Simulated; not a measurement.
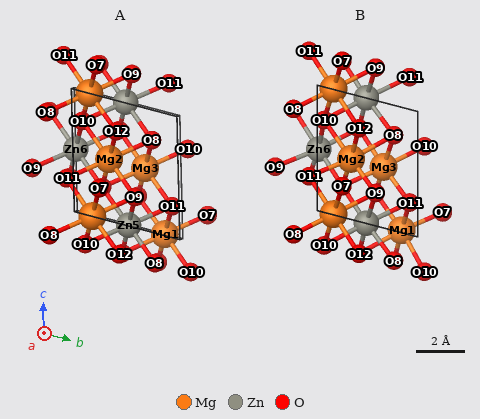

Two geometries of a crystal of Mg₂ZnO₃ (a generated structure, set up in P1) (coarse preliminary run), drawn at one scale. One is the start of a relaxation, the other its converged end. A ball-and-stick model of the cell of the calculation, seen along the a axis.

Method: DFT PBE, scalar-relativistic, plane waves, PAW. Set-up: plane-wave cutoff 420 eV; k-point mesh 4 × 4 × 4; occupations gaussian; smearing width 0.1 eV; no spin polarisation; cell and atoms relaxed; force threshold 0.025 eV/Å; at most 60 steps.

Which one is relaxed?

Answer. Structure A is the relaxed one. The energy falls by 66.5 meV per atom in 4 accepted moves (6 points after the start). Largest force component: 1.3 eV/Å at the start, 0.0011 eV/Å at the end. Pressure: 3.01 GPa at the start and −0.04 GPa at the end. At 2 points the geometry stayed and the basis and grid were re-selected for the new cell (energy shift of 1.3 meV per atom at most each time). A Mg atom moves most relative to the cell: 0.13 Å along [−3 1 2]. Largest moves by element: Mg 0.13 Å, O 0.09 Å, Zn 0.09 Å. The volume changes by +0.8 %, with a unchanged at 5.240 Å, b 5.000 → 5.240 Å (+4.8 %), c 5.331 → 5.242 Å (−1.7 %), α 98.4° → 99.5°, β 98.5° → 99.5°, γ 119.2° → 120.0°. Some distances before and after: Mg–Mg 2.816 → 3.006 Å, Mg–O 1.981 → 2.139 Å, Mg–O 2.251 → 2.120 Å, Mg–O 2.007 → 2.134 Å. Among the angles between lasting bonds that change: O–Mg–O 101.6° → 90.5°, Mg–O–Mg 80.5° → 89.5°, O–Mg–O 170.6° → 179.6°. The space group (tolerance 0.01 Å) goes from P1 (No. 1) to Immm (No. 71).

Run time: the PBE cell relaxation behind this (12 atoms in its input) took 97 s of wall time on one thread of Intel Xeon 6975P-C (Granite Rapids), with a peak memory of 0.54 GiB. Launch command: `dft run input.yaml --threads 1 --pin off --max-ram 2560MiB --backend cpu --events-out ev --progress --plain --runs-dir out`. The host was shared with other jobs. The program was a development build.
